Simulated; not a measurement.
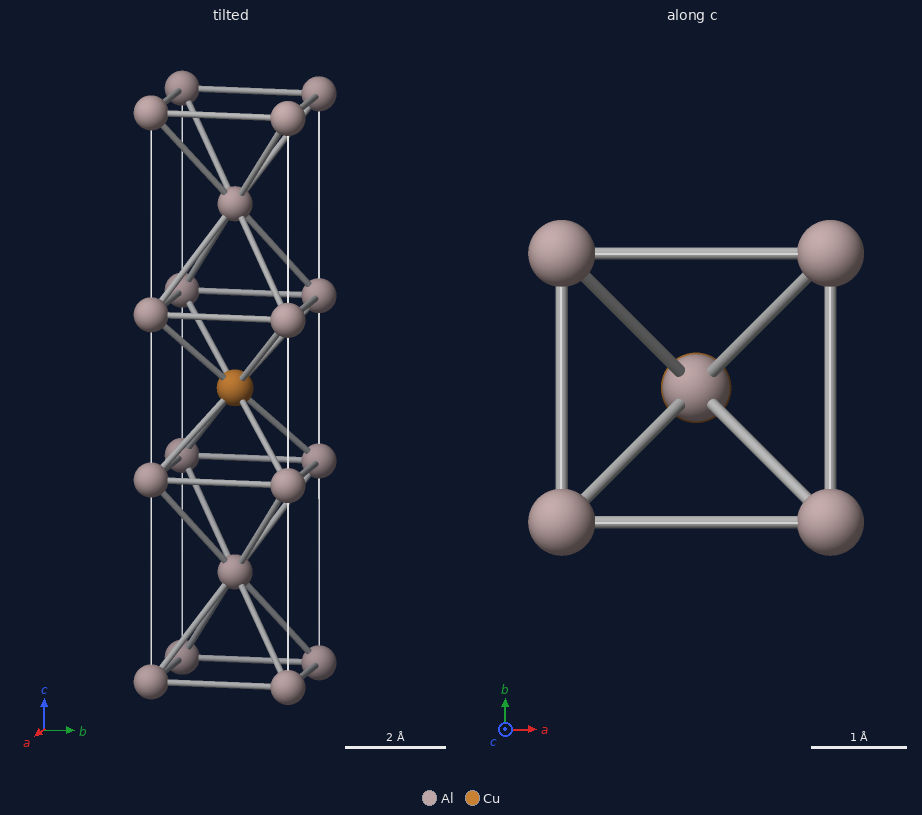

The figure gives a ball-and-stick picture of the atoms, viewed slightly off an axis and along the c axis. The edges of the conventional unit cell are marked.

Al5Cu, space group P4/mmm (No. 123), a = 2.829 Å, b = 2.829 Å, c = 11.662 Å, α = 90.00°, β = 90.00°, γ = 90.00°. Its origin is a structure type filled with these elements by a generator (whether the compound takes this form wasn't checked). Earlier steps of the study, as a rule a relaxation of our own, may have changed the cell and positions, so they can lie some per cent off the listed ones. It was run through an electronic-structure code as a DFT input.

This one geometry was computed with an electronic-structure code (DFT, plane waves, PAW) at three levels of theory: r2SCAN, PBE and PBEsol.

Which level gives the highest pressure at this volume, and what does that say about its equilibrium volume?

Answer. Highest: PBE (0.0 GPa), which points to the largest equilibrium volume. Lowest, with the smallest volume: r2SCAN (-3.2 GPa). Levels within 0.5 GPa of each other can't be told apart.

How does the band gap change with the level of theory?

Answer. All levels give a metal.

Collect the results in a table.

Answer.
| level | cutoff (eV) | k-mesh of the run's cell | gap (eV) | pressure (GPa) |
| --- | --- | --- | --- | --- |
| r2SCAN | 500 | 14×14×4 | metal | -3.2 |
| PBE | 420 | 14×14×4 | metal | 0.0 |
| PBEsol | 420 | 14×14×4 | metal | -2.3 |

Gaps are taken on the k-mesh, the band path or extra points of each run.

Wall-clock times with 6 atoms in the input: PBE single point, 69 s; PBEsol single point, 73 s; r2SCAN single point, 2 min. They ran on one thread of Arm Neoverse V2. Launch command: `dft run input.yaml --threads 1 --pin off --max-ram 2560MiB --backend cpu --events-out ev --progress --plain --runs-dir out`. Each time covers all that its run computed. The hosts were shared with other jobs. The program was a development build.
